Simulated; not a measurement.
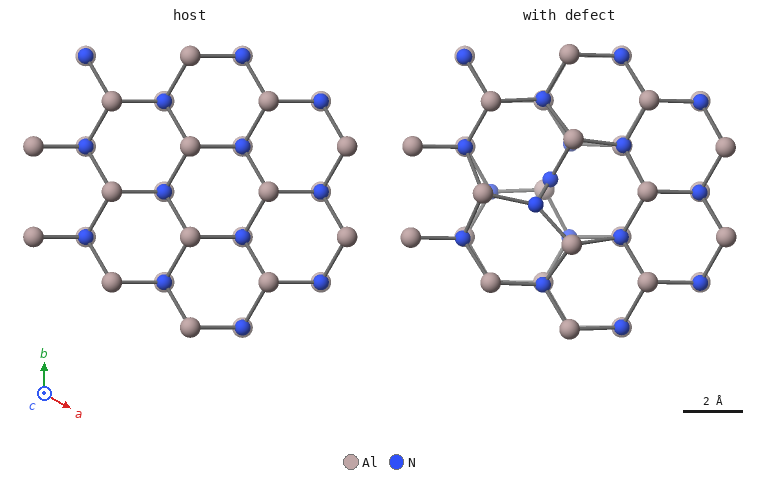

Left: perfect AlN. Right: the same region with one point defect, after relaxing the atoms in a supercell of 96 sites. The picture is a ball-and-stick view of the atoms within 6.0 Å of one point, in a slice 4.2 Å thick across the line of sight, seen along the c axis.

All numbers below come from an electronic-structure code, DFT, PBEsol, PAW, plane waves. Settings: plane-wave cutoff 420 eV; k-point mesh 1 × 1 × 1; mesh shifted by (0.25, 0.25, 0.25); collinear spin. Fermi-Dirac smearing of 0.01 eV. A uniform background neutralises the charged cell. The axes drawn are those of the host's conventional cell.

> Which defect is it?

An extra nitrogen atom is put between the host's atoms (an interstitial).

The charge state of the cell is +1.

> What does the relaxation do around it?

The N atom starts at a place that has, in the undisturbed host, about 6 Al at 2.03 to 2.37 Å, 6 N at 2.03 to 2.37 Å around it and ends with 1 N at 1.28 Å. Of the host's atoms, a nitrogen atom moves furthest from its site, by 0.64 Å. The N atom itself moves about 1.70 Å from where it was put, the exact value depending on how a shift of the host is counted. The cell's net moment is 2.00 μB.

Limits of the set-up: the cell is charged, on a uniform background, and energies carry no finite-size correction.

Timing: the PBEsol relaxation behind this (97 atoms in its input) needed 16 s of wall time on one NVIDIA GB200 GPU, with 8 threads of Arm Neoverse V2. Command: `dft run in.yaml --threads 8 --pin off --max-ram 118750MiB --runs-dir r --events-out ev --progress --plain --backend cuda --devices 0, --max-vram 170GiB`. The machine was shared, and the program was a development build.
